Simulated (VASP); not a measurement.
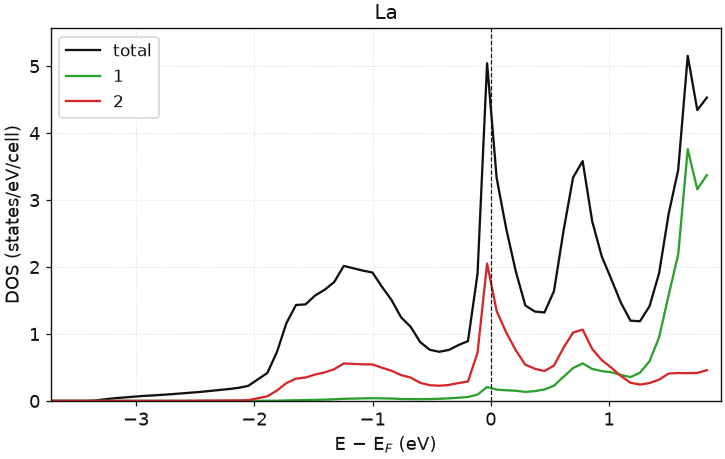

Density of states. Energies are counted from the Fermi level. The partial curves are projected inside the PAW spheres; the rest of the total lies in parts that aren't drawn and between the spheres.

Calculation on bcc La, space group Im-3m (No. 229), 1 atom in the primitive cell; cubic a = 4.245 Å.

Computed with VASP: r2SCAN, VASP PAW PBE potentials, release 64 (La), no spin polarisation, no spin-orbit coupling, 14×14×14 k mesh in the self-consistent step, 520 eV cutoff, tetrahedron occupations.

Q: The numbered curves are projections. Which is which? The candidates: La d, La f.

A: 1 is La f; 2 is La d.

Q: Metal or insulator, and how many states lie at the Fermi level?

A: It is a metal. The density of states is about 3.6 per eV and cell at the Fermi level (mean within 0.1 eV) and changes fast nearby: within 0.3 eV it runs from 0.81 to 5 per eV and cell.

The density of states comes from the program's own step for it, whose mesh and broadening can differ from those of the self-consistent step. The PAW data sets were made with another functional. Spin-orbit coupling is left out, which matters for La. The cell was built by a generator and needn't be a form met in nature.

Cost: the VASP run behind this took 3.9 min (wall time) on one MPI rank of Intel Xeon Platinum 8259CL (Skylake/Cascade Lake). Command: `mpirun -np 1 vasp_std > vasp.out`. The host was shared, so the time is rough.
